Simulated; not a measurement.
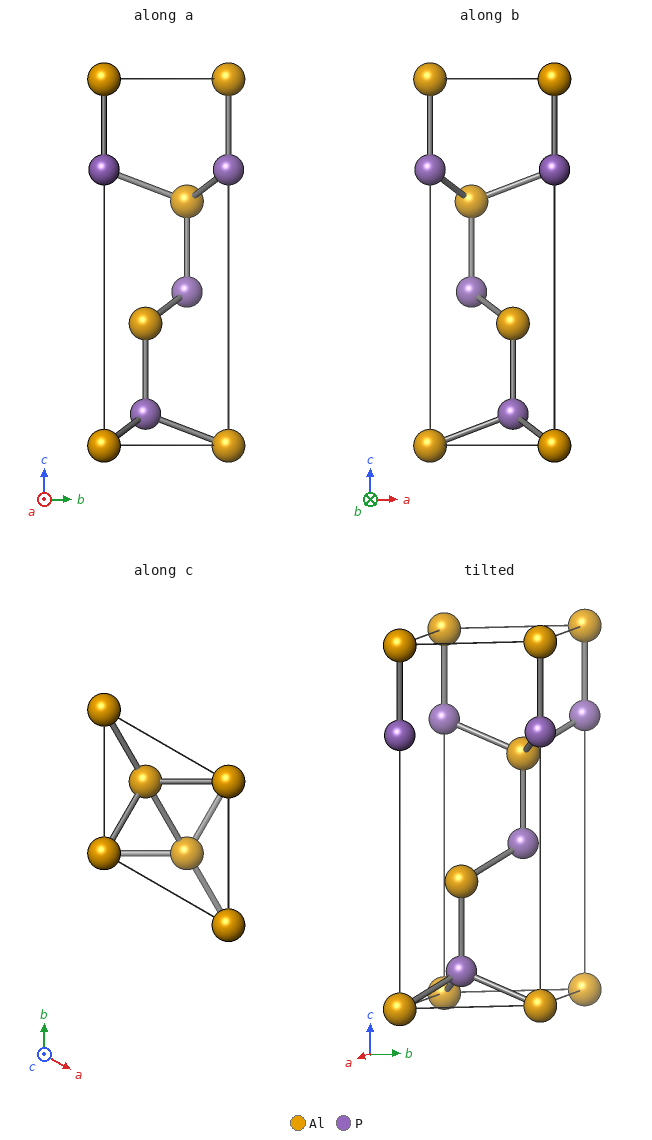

Drawn in the ball-and-stick manner and seen along the a axis, along the b axis, along the c axis and slightly off an axis. The lines enclose the conventional unit cell; boundary atoms appear with their images.

Lattice parameters: a = 3.8739 Å, b = 3.8739 Å, c = 9.8838 Å, α = 90.000°, β = 90.000°, γ = 120.000°.

### Put the structure into a CIF with its space group and independent sites, with free fractional coordinates to two decimals.

```cif
data_structure
_symmetry_space_group_name_H-M 'R 3 m :H'
_symmetry_Int_Tables_number 160
_cell_length_a 3.8739
_cell_length_b 3.8739
_cell_length_c 9.8838
_cell_angle_alpha 90.000
_cell_angle_beta 90.000
_cell_angle_gamma 120.000
_cell_volume 128.45
loop_
_atom_site_label
_atom_site_type_symbol
_atom_site_symmetry_multiplicity
_atom_site_Wyckoff_symbol
_atom_site_fract_x
_atom_site_fract_y
_atom_site_fract_z
_atom_site_occupancy
Al1 Al 3 a 0.6667 0.3333 0.33 1
P1 P 3 a 0.6667 0.3333 0.08 1
```

The cell started as a structure type filled with these elements by a generator (whether the compound takes this form wasn't checked). The cell was then strained or its atoms displaced on purpose. An electronic-structure calculation with the program was run on it.

Time and hardware: the r2SCAN single point behind this (2 atoms in its input) needed 1.9 s of wall time on 4 threads (processor not recorded). The program was a development build.
